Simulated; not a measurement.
**Geometry relaxation of InAs**

System: InAs (2 atoms in the cell).
Method: DFT, PBE, PAW with the program's default frozen-core files, scalar-relativistic, no spin polarisation.

The structure was built on a prototype by a generator; it need not be a known phase. It belongs to a series of runs on one base structure; here: cell and atoms relaxed from a first guess. Figures and captions count atoms from 1; the log counts them from 0 in places.

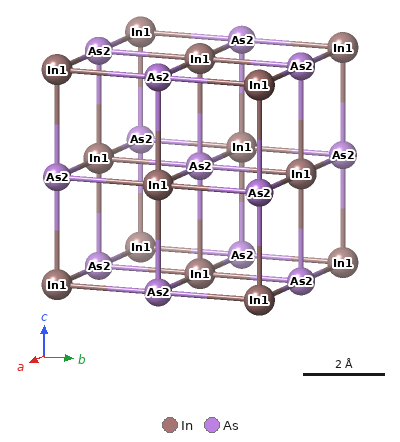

The structure as given in the input (ball-and-stick view of the cell 4 times as large as that of the calculation, set on its symmetry axes, seen slightly off an axis; atoms are numbered from 1 in the order of the input).

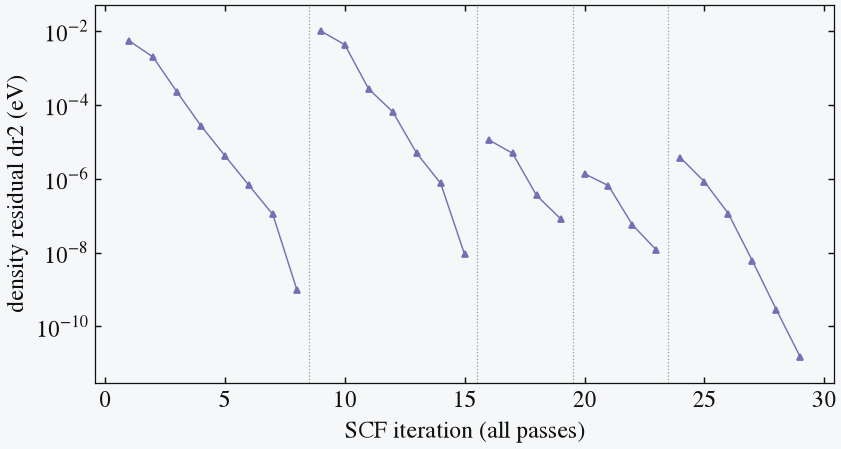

Convergence of the self-consistent field: density residual dr2 against the SCF iteration. The dotted lines part the SCF passes of the relaxation: geometry steps, rejected trials and re-solves on a re-selected basis. The 5 passes take 4 to 8 iterations each, 29 in all.

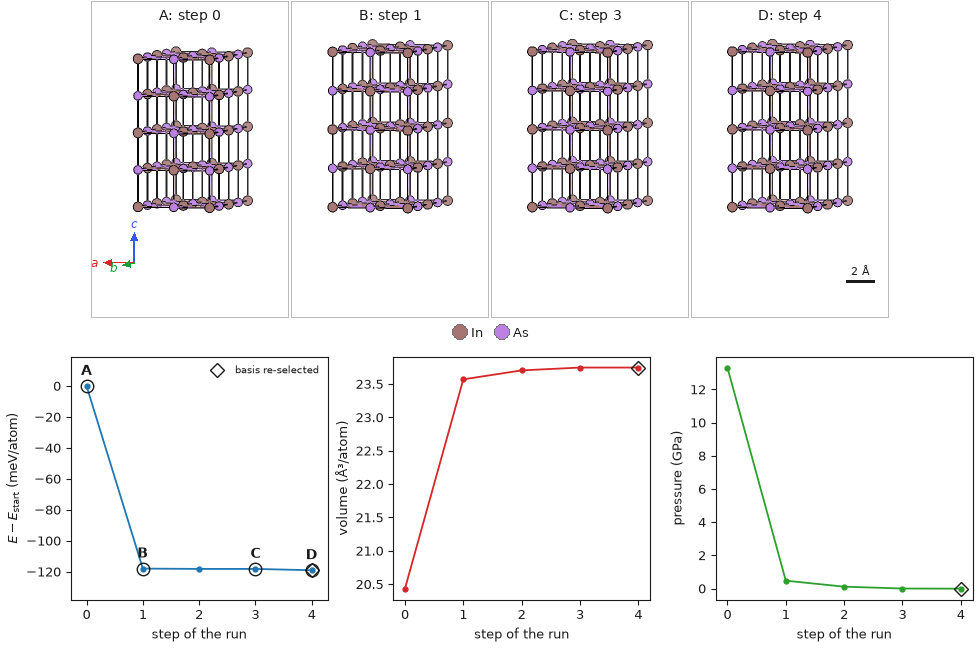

Frames of the relaxation (ball-and-stick view of the cell 4 times as large as that of the calculation, set on its symmetry axes, repeated 1 × 2 × 2, seen at an oblique angle) above the curves, on which the letters mark them (the first geometry is step 0 here and step 1 in the log).

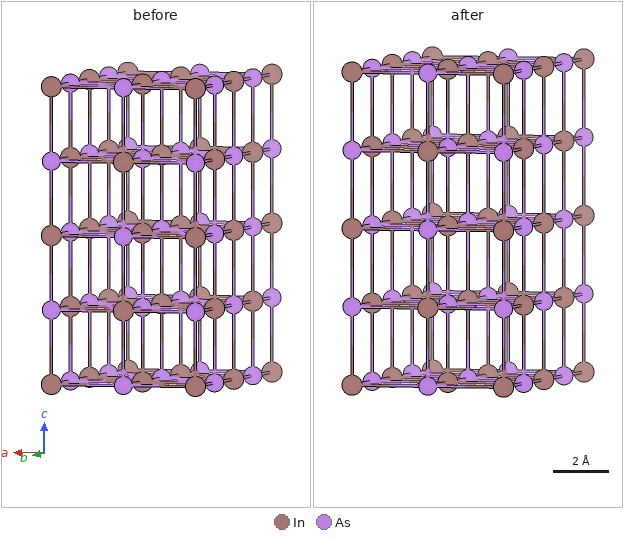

Before (left) and after (right) the relaxation, at one scale (ball-and-stick view of the cell 4 times as large as that of the calculation, set on its symmetry axes, repeated 1 × 2 × 2, seen at an oblique angle). After 3 geometry steps the energy has fallen by 118 meV per atom. All forces vanish by symmetry, so only the cell relaxes. Pressure: 13.32 GPa at the start and −0.01 GPa at the end. The atoms keep their places relative to the cell (all moves are under 0.005 Å). The drawn cell changes as follows: a = b = c 5.468 → 5.749 Å (+5.1 %); the volume changes by +16.2 %. Among the contacts that change: In1–As2 2.734 → 2.874 Å. The space group stays Fm-3m (No. 225). A last SCF at the same geometry on a re-selected plane-wave basis shifts the energy by −0.9 meV per atom. (Atoms are counted from 1 in the order of the input.)

These pictures come from the run below.

The input:
```yaml
crystal:
  lattice:
    - [0.0, 2.7338947002, 2.7338947002]
    - [2.7338947002, 0.0, 2.7338947002]
    - [2.7338947002, 2.7338947002, 0.0]
  atoms:
    - { symbol: In, position: [0.0, 0.0, 0.0] }
    - { symbol: As, position: [0.5, 0.5, 0.5] }
kpoints:
  mp_grid: { grid: [10, 10, 10] }
scf:
  occupations: { method: fermi_dirac, width: 0.05 }
hamiltonian:
  xc: pbe
  pseudopotentials: { kind: paw }
output:
  forces: true
  stress: true
relax:
  f_tol: 0.005
  max_steps: 80
  cell: {}
```

Launch command:
```bash
dft run input.yaml --threads 1 --pin off --max-ram 2048MiB --backend cpu --events-out ev --progress --plain --runs-dir out
```

What the program printed:
```
Engine: dft, x86_64-unknown-linux-gnu
Pseudopotentials: kind: paw
Pseudopotential: In, paw, valence charge 13, recommended cutoff 420 eV (normal), In.paw
Pseudopotential: As, paw, valence charge 15, recommended cutoff 420 eV (normal), As.paw
Functional definition: PBE
  parameter kappa = 0.804
  parameter beta = 0.06672455060314922
  exchange = pbe_x(kappa = kappa, mu = beta*pi^2/3)
  correlation = pbe_c(beta = beta)
Crystal: 2 atoms, lattice volume = 40.867 Å³
Basis set: ecut = 420 eV, 821 PW (Γ), exchange–correlation on 54×54×54 points (8 copies of the dense FFT grid, shifted against one another)
Bands: 18, of which v1, the nominal top of the filled ones, is band 14 counted from 1 (13 counted from 0)
Symmetry: 48 space group operations
Space group: Fm-3m (ITA 225), of the structure as read, at distance tolerance 3.4e-5 Å
k-points: 47 of 1000
Non-local potential: In, projectors of the file, l = 0: 2, l = 1: 2, l = 2: 2, l = 3: 2
Non-local potential: As, projectors of the file, l = 0: 2, l = 1: 2, l = 2: 3, l = 3: 1
PAW form: soft (Blöchl's): semilocal exchange-correlation on the pseudo side does not see the compensation charge
PAW one-centre angular grid: In, 590 points (default); XC on 64 Gauss nodes
PAW one-centre angular grid: As, 590 points (default); XC on 64 Gauss nodes
Initial density: superposition of atomic densities (neutral atoms: chi_scale 0, normalization atom), corrected by the library's trained network
Initial wavefunctions: pseudopotential atomic-orbital guess
Functional: x = pbe(κ = 0.804, μ = 0.2195149727645171), c = pbe(β = 0.06672455060314922)
SCF iter   1: F=—  HF=-10453.855699 eV  |F-HF|=—  |Δ(HF+E_count)|=         —  Δρ=2.60e-3  dr2=5.44e-3  ethr=1.77e-3  ⟨swp⟩=5.8  Hψ=4176  notcnv=0
preconditioner: auto → Kerker (q_TF=auto, 2.562 Å⁻¹)  [metal: Δε(μ)=0.061 eV  Ē_g=15.450 eV  σ=0.050 eV  W_gap=0.28  n_scr=14 (ndim 8)  ℏωp=24.6 eV  f_vac=0.000  D(μ)=0.53/eV (n_scr^D=0)]
SCF iter   2: F=—  HF=-10453.853797 eV  |F-HF|=—  |Δ(HF+E_count)|=   1.90e-3  Δρ=1.78e-3  dr2=1.99e-3  ethr=1.94e-5  ⟨swp⟩=2.0  Hψ=1437  notcnv=0
SCF iter   3: F=—  HF=-10453.853363 eV  |F-HF|=—  |Δ(HF+E_count)|=   4.34e-4  Δρ=6.68e-4  dr2=2.25e-4  ethr=7.12e-6  ⟨swp⟩=2.3  Hψ=1096  notcnv=0
SCF iter   4: F=—  HF=-10453.853326 eV  |F-HF|=—  |Δ(HF+E_count)|=   3.71e-5  Δρ=3.40e-4  dr2=2.73e-5  ethr=8.03e-7  ⟨swp⟩=2.3  Hψ=1108  notcnv=0
SCF iter   5: F=—  HF=-10453.853335 eV  |F-HF|=—  |Δ(HF+E_count)|=   8.42e-6  Δρ=1.18e-4  dr2=4.22e-6  ethr=9.77e-8  ⟨swp⟩=2.0  Hψ=1250  notcnv=0
SCF iter   6: F=—  HF=-10453.853334 eV  |F-HF|=—  |Δ(HF+E_count)|=   7.01e-7  Δρ=4.12e-5  dr2=6.68e-7  ethr=1.51e-8  ⟨swp⟩=2.0  Hψ=1488  notcnv=0
SCF iter   7: F=—  HF=-10453.853334 eV  |F-HF|=—  |Δ(HF+E_count)|=   2.41e-7  Δρ=1.55e-5  dr2=1.08e-7  ethr=2.38e-9  ⟨swp⟩=2.0  Hψ=1478  notcnv=0
SCF iter   8: F=-10453.853334 eV  HF=-10453.853334 eV  |F-HF|=4.64e-10  |Δ(HF+E_count)|=   7.29e-9  Δρ=1.61e-6  dr2=1.00e-9  ethr=3.57e-10  ⟨swp⟩=4.0  Hψ=2737  notcnv=0
SCF 1 converged in 8 iterations: F = -10453.853334 eV  dr2 = 1.00e-9
  greatest PAW one-centre occupation: 0.999 electrons in one spin orbital (limit 2), on the As atom at site 1 (counted from 0), in its partial waves of l = 2
relax step   1: F+E_penalty+E_count = -10453.85333375 eV  Δ(F+E_penalty+E_count) = +0.000e0 eV  max|allowed force component| = 2.334e-30 eV/Å  Δτ_max = 0.0000 Å  P = +13.322 GPa  Ω = 40.867 Å³  (8 SCF iters, dr2 threshold 1.00e-7 eV, accepted)
Crystal: 2 atoms, lattice volume = 47.140 Å³
Basis set: ecut = 420 eV, 941 PW (Γ), exchange–correlation on 54×54×54 points (8 copies of the dense FFT grid, shifted against one another)
Initial density: handed on by an earlier stage of this run
Initial wavefunctions: those handed on with the density
iter 1 solved again at ethr=3.58e-5 eV; its pass at ethr=3.10e-3 eV (dr2=1.00e-2 eV) is discarded
SCF iter   1: F=—  HF=-10454.089218 eV  |F-HF|=—  |Δ(HF+E_count)|=         —  Δρ=4.19e-3  dr2=1.00e-2  ethr=3.58e-5  ⟨swp⟩=1.1  Hψ=5965  notcnv=0
preconditioner: auto → Kerker (q_TF=auto, 2.501 Å⁻¹)  [metal: Δε(μ)=0.042 eV  Ē_g=14.718 eV  σ=0.050 eV  W_gap=0.20  n_scr=14 (ndim 8)  ℏωp=22.9 eV  f_vac=0.004  D(μ)=0.66/eV (n_scr^D=0)]
SCF iter   2: F=—  HF=-10454.088767 eV  |F-HF|=—  |Δ(HF+E_count)|=   4.51e-4  Δρ=2.75e-3  dr2=4.28e-3  ethr=3.58e-5  ⟨swp⟩=1.0  Hψ=846  notcnv=0
SCF iter   3: F=—  HF=-10454.089275 eV  |F-HF|=—  |Δ(HF+E_count)|=   5.08e-4  Δρ=6.79e-4  dr2=2.68e-4  ethr=1.53e-5  ⟨swp⟩=2.0  Hψ=1536  notcnv=0
SCF iter   4: F=—  HF=-10454.089190 eV  |F-HF|=—  |Δ(HF+E_count)|=   8.46e-5  Δρ=3.89e-4  dr2=6.52e-5  ethr=9.56e-7  ⟨swp⟩=2.0  Hψ=1506  notcnv=0
SCF iter   5: F=—  HF=-10454.089266 eV  |F-HF|=—  |Δ(HF+E_count)|=   7.60e-5  Δρ=9.36e-5  dr2=4.92e-6  ethr=2.33e-7  ⟨swp⟩=2.1  Hψ=1342  notcnv=0
SCF iter   6: F=—  HF=-10454.089269 eV  |F-HF|=—  |Δ(HF+E_count)|=   2.26e-6  Δρ=3.26e-5  dr2=7.52e-7  ethr=1.76e-8  ⟨swp⟩=2.0  Hψ=1503  notcnv=0
SCF iter   7: F=-10454.089269 eV  HF=-10454.089269 eV  |F-HF|=1.06e-9  |Δ(HF+E_count)|=   2.10e-7  Δρ=5.50e-6  dr2=8.93e-9  ethr=7.14e-10  ⟨swp⟩=4.9  Hψ=2911  notcnv=0
SCF 2 converged in 7 iterations: F = -10454.089269 eV  dr2 = 8.93e-9
relax step   2: F+E_penalty+E_count = -10454.08926879 eV  Δ(F+E_penalty+E_count) = -2.359e-1 eV  max|allowed force component| = 7.396e-31 eV/Å  Δτ_max = 0.0000 Å  P = +0.475 GPa  Ω = 47.140 Å³  energy of the carried Pulay correction = -1.957e-3 eV  (7 SCF iters, dr2 threshold 2.00e-7 eV, accepted)
Crystal: 2 atoms, lattice volume = 47.409 Å³
iter 1 solved again at ethr=4.53e-8 eV; its pass at ethr=3.10e-3 eV (dr2=1.27e-5 eV) is discarded
SCF iter   1: F=—  HF=-10454.089681 eV  |F-HF|=—  |Δ(HF+E_count)|=         —  Δρ=1.48e-4  dr2=1.14e-5  ethr=4.53e-8  ⟨swp⟩=3.0  Hψ=5492  notcnv=0
preconditioner: auto → Kerker (q_TF=auto, 2.499 Å⁻¹)  [metal: Δε(μ)=0.040 eV  Ē_g=14.663 eV  σ=0.050 eV  W_gap=0.19  n_scr=14 (ndim 8)  ℏωp=22.9 eV  f_vac=0.000  D(μ)=0.68/eV (n_scr^D=0)]
SCF iter   2: F=—  HF=-10454.089682 eV  |F-HF|=—  |Δ(HF+E_count)|=   7.71e-7  Δρ=9.60e-5  dr2=4.87e-6  ethr=4.08e-8  ⟨swp⟩=1.0  Hψ=846  notcnv=0
SCF iter   3: F=—  HF=-10454.089682 eV  |F-HF|=—  |Δ(HF+E_count)|=   4.92e-7  Δρ=2.40e-5  dr2=3.54e-7  ethr=1.74e-8  ⟨swp⟩=2.0  Hψ=1453  notcnv=0
SCF iter   4: F=-10454.089682 eV  HF=-10454.089682 eV  |F-HF|=7.21e-8  |Δ(HF+E_count)|=   9.96e-8  Δρ=1.37e-5  dr2=8.28e-8  ethr=7.14e-10  ⟨swp⟩=4.8  Hψ=3234  notcnv=0
SCF 3 converged in 4 iterations: F = -10454.089682 eV  dr2 = 8.28e-8
relax step   3: F+E_penalty+E_count = -10454.08968241 eV  Δ(F+E_penalty+E_count) = -4.136e-4 eV  max|allowed force component| = 4.996e-30 eV/Å  Δτ_max = 0.0000 Å  P = +0.113 GPa  Ω = 47.409 Å³  energy of the carried Pulay correction = -2.035e-3 eV  (4 SCF iters, dr2 threshold 2.00e-7 eV, accepted)
Crystal: 2 atoms, lattice volume = 47.494 Å³
iter 1 solved again at ethr=5.38e-9 eV; its pass at ethr=3.10e-3 eV (dr2=1.51e-6 eV) is discarded
SCF iter   1: F=—  HF=-10454.089687 eV  |F-HF|=—  |Δ(HF+E_count)|=         —  Δρ=4.94e-5  dr2=1.37e-6  ethr=5.38e-9  ⟨swp⟩=3.0  Hψ=5470  notcnv=0
preconditioner: auto → Kerker (q_TF=auto, 2.498 Å⁻¹)  [metal: Δε(μ)=0.040 eV  Ē_g=14.654 eV  σ=0.050 eV  W_gap=0.19  n_scr=14 (ndim 8)  ℏωp=22.9 eV  f_vac=0.000  D(μ)=0.68/eV (n_scr^D=0)]
SCF iter   2: F=—  HF=-10454.089688 eV  |F-HF|=—  |Δ(HF+E_count)|=   1.56e-6  Δρ=3.38e-5  dr2=6.48e-7  ethr=4.91e-9  ⟨swp⟩=1.0  Hψ=846  notcnv=0
SCF iter   3: F=—  HF=-10454.089688 eV  |F-HF|=—  |Δ(HF+E_count)|=   2.36e-7  Δρ=9.33e-6  dr2=5.63e-8  ethr=2.32e-9  ⟨swp⟩=2.0  Hψ=1485  notcnv=0
SCF iter   4: F=-10454.089688 eV  HF=-10454.089688 eV  |F-HF|=7.51e-9  |Δ(HF+E_count)|=   1.39e-9  Δρ=4.78e-6  dr2=1.17e-8  ethr=1.14e-10  ⟨swp⟩=4.7  Hψ=3181  notcnv=0
SCF 4 converged in 4 iterations: F = -10454.089688 eV  dr2 = 1.17e-8
relax step   4: F+E_penalty+E_count = -10454.08968843 eV  Δ(F+E_penalty+E_count) = -6.023e-6 eV  max|allowed force component| = 4.207e-30 eV/Å  Δτ_max = 0.0000 Å  P = +0.002 GPa  Ω = 47.494 Å³  energy of the carried Pulay correction = -2.060e-3 eV  (4 SCF iters, dr2 threshold 3.21e-8 eV, accepted)
Basis set: ecut = 420 eV, 941 PW (Γ), exchange–correlation on 60×60×60 points (8 copies of the dense FFT grid, shifted against one another)
Initial wavefunctions: pseudopotential atomic-orbital guess (no wavefunctions were taken with the density)
iter 1 solved again at ethr=1.58e-7 eV; its pass at ethr=3.10e-3 eV (dr2=4.43e-5 eV) is discarded
SCF iter   1: F=—  HF=-10454.091374 eV  |F-HF|=—  |Δ(HF+E_count)|=         —  Δρ=2.15e-4  dr2=3.73e-6  ethr=1.58e-7  ⟨swp⟩=2.5  Hψ=5969  notcnv=0
SCF iter   2: F=—  HF=-10454.091386 eV  |F-HF|=—  |Δ(HF+E_count)|=   1.22e-5  Δρ=1.06e-4  dr2=8.34e-7  ethr=1.33e-8  ⟨swp⟩=2.0  Hψ=1325  notcnv=0
SCF iter   3: F=—  HF=-10454.091395 eV  |F-HF|=—  |Δ(HF+E_count)|=   8.71e-6  Δρ=2.93e-5  dr2=1.14e-7  ethr=2.98e-9  ⟨swp⟩=2.0  Hψ=1270  notcnv=0
SCF iter   4: F=—  HF=-10454.091395 eV  |F-HF|=—  |Δ(HF+E_count)|=   3.57e-7  Δρ=4.55e-6  dr2=6.04e-9  ethr=4.06e-10  ⟨swp⟩=2.0  Hψ=1505  notcnv=0
SCF iter   5: F=—  HF=-10454.091395 eV  |F-HF|=—  |Δ(HF+E_count)|=   7.51e-9  Δρ=1.36e-6  dr2=2.87e-10  ethr=2.16e-11  ⟨swp⟩=2.0  Hψ=1506  notcnv=0
SCF iter   6: F=-10454.091395 eV  HF=-10454.091395 eV  |F-HF|=7.28e-12  |Δ(HF+E_count)|=   2.22e-9  Δρ=2.41e-7  dr2=1.49e-11  ethr=1.00e-12  ⟨swp⟩=4.4  Hψ=4063  notcnv=0
SCF 5 converged in 6 iterations: F = -10454.091395 eV  dr2 = 1.49e-11
relax step   5: F+E_penalty+E_count = -10454.09139506 eV  Δ(F+E_penalty+E_count) = -1.707e-3 eV  max|allowed force component| = 3.155e-30 eV/Å  Δτ_max = 0.0000 Å  P = -0.006 GPa  Ω = 47.494 Å³  stress off target by 6.46e-3 GPa  SCF on the basis re-selected at this cell (its energy is not comparable with the rows above)  (6 SCF iters)
basis re-selected at this cell: Δ(F+E_penalty+E_count) = -1.707e-3 eV, ΔP = -0.008 GPa vs the last step (what re-selecting the basis moved, of the pressure what is left beyond the Pulay correction that the steps carried, after the strain that the cell walked since its last selection, with what the two solves' SCF thresholds leave and, on support functions, any second-order correction that the steps lacked; it is no measure of the basis error at this ecutwfc). The dense FFT grid was sized anew with the basis: this SCF ran on 30×30×30 points, the steps before it on 27×27×27, so part of this shift can come from that change (see relax.cell in the input reference). This SCF's stress stands 6.46e-3 GPa from its target on what of the cell is left free (relax.cell.stress_tol is 5.00e-2 GPa) and its largest allowed force component is 3.16e-30 eV/Å (relax.f_tol is 5.00e-3 eV/Å): within both
SCF converged after 6 iterations
Free energy (F): -10454.091395 eV
Harris-Foulkes:  -10454.091395 eV  (|F-HF|=7.28e-12)
Internal energy: -10454.085646 eV  (E = F + TS)
E sigma→0 (E₀):  -10454.088521 eV
Entropy (-TS):   -0.005749 eV (-2.874 meV/atom)
Fermi energy:    9.834910 eV
--- Per-component energies (eV) ---
  E_band       = -256.317180
  E_kinetic    = 344.867161
  E_local      = -2784.545425  (includes V_loc(G=0)·N_el)
  E_nonlocal   = -303.672280
  E_hartree    = 1367.845835
  E_xc         = -294.309023
  E_vxc        = -178.270036  (∫ρ·V_xc dr)
  E_paw        = -5989.539117  (= ΣΔE_a)
  E_vpaw       = -70.388245  (= ΣTr[D̂ρ^β])
  E_aug_tail   = 0.000034  (compensation charges beyond the density's cutoff)
  E_ewald      = -2794.732833
  E_smearing   = -0.005749  (= −TS)
  E_closure    = 0.000000  (closes the sum)
  Σ components = -10454.091395   (vs F -10454.091395, Δ=0.00e0)
--- Forces (eV/Å), atoms counted from 1 ---
  atom   1  In     0.00000000    -0.00000000    -0.00000000
  atom   2  As    -0.00000000    -0.00000000     0.00000000
  max |Σ_I F_I| component: 5.52e-30 eV/Å
--- Stress (GPa, compression-positive) ---
       -0.006458       0.000000       0.000000
        0.000000      -0.006458       0.000000
        0.000000      -0.000000      -0.006458
  P = ⅓ Tr σ = -0.0065 GPa (-0.065 kbar)
--- Relaxed structure (4 steps of the walk, 4 accepted, 1 SCFs on fresh bases) ---
  F+E_penalty+E_count = -10454.09139506 eV   max|allowed force component| = 3.155e-30 eV/Å   (the final SCF, on the basis selected at the relaxed cell)
  cell:  # Å, volume = 47.4936 Å³
    - [4.0762976263164716e-34, 2.874319672934889, 2.874319672934889]
    - [2.874319672934889, 3.19689866730122e-34, 2.874319672934889]
    - [2.874319672934889, 2.874319672934889, -1.0704754102488366e-34]
  atoms:
    - { symbol: In, position: [-1.7611595869508244e-35, 2.0546861847755213e-35, 2.0546861847761275e-35] }
    - { symbol: As, position: [0.5, 0.5, 0.5] }
```

Trajectory as extended XYZ (Å, eV, eV/Å), 5 frames, from step=1 to step=5:
```
2
Lattice="0.0000 2.7339 2.7339 2.7339 0.0000 2.7339 2.7339 2.7339 0.0000" Properties=species:S:1:pos:R:3:forces:R:3 step=1 energy=-10453.85333 pressure_GPa=13.32
In    0.0000    0.0000    0.0000    0.0000   0.0000   0.0000
As    2.7339    2.7339    2.7339    0.0000   0.0000   0.0000
2
Lattice="0.0000 2.8672 2.8672 2.8672 0.0000 2.8672 2.8672 2.8672 0.0000" Properties=species:S:1:pos:R:3:forces:R:3 step=2 energy=-10454.08927 pressure_GPa=0.47
In    0.0000    0.0000    0.0000    0.0000   0.0000   0.0000
As    2.8672    2.8672    2.8672    0.0000   0.0000   0.0000
2
Lattice="0.0000 2.8726 2.8726 2.8726 0.0000 2.8726 2.8726 2.8726 0.0000" Properties=species:S:1:pos:R:3:forces:R:3 step=3 energy=-10454.08968 pressure_GPa=0.11
In    0.0000    0.0000    0.0000    0.0000   0.0000   0.0000
As    2.8726    2.8726    2.8726    0.0000   0.0000   0.0000
2
Lattice="0.0000 2.8743 2.8743 2.8743 0.0000 2.8743 2.8743 2.8743 0.0000" Properties=species:S:1:pos:R:3:forces:R:3 step=4 energy=-10454.08969 pressure_GPa=0.00
In    0.0000    0.0000    0.0000    0.0000   0.0000   0.0000
As    2.8743    2.8743    2.8743    0.0000   0.0000   0.0000
2
Lattice="0.0000 2.8743 2.8743 2.8743 0.0000 2.8743 2.8743 2.8743 0.0000" Properties=species:S:1:pos:R:3:forces:R:3 step=5 energy=-10454.09139 pressure_GPa=-0.01
In    0.0000    0.0000    0.0000    0.0000   0.0000   0.0000
As    2.8743    2.8743    2.8743    0.0000   0.0000   0.0000
```

Summary:

- outcome: converged
- space group (tolerance 0.01 Å): Fm-3m (225)
- electrons treated: 28
- free energy: −10454.0914 eV
- Fermi energy: 9.835 eV
- pressure: −0.01 GPa
- final volume: 47.49 Å³
- largest force (length of the vector) at the end: under 0.001 eV/Å
- final cell: a = 4.065 Å, b = 4.065 Å, c = 4.065 Å, α = 60.00°, β = 60.00°, γ = 60.00°
- hardware: 1 thread of an x86-64 CPU, shared host
- wall time: 7.4 s
- peak memory: 0.41 GiB
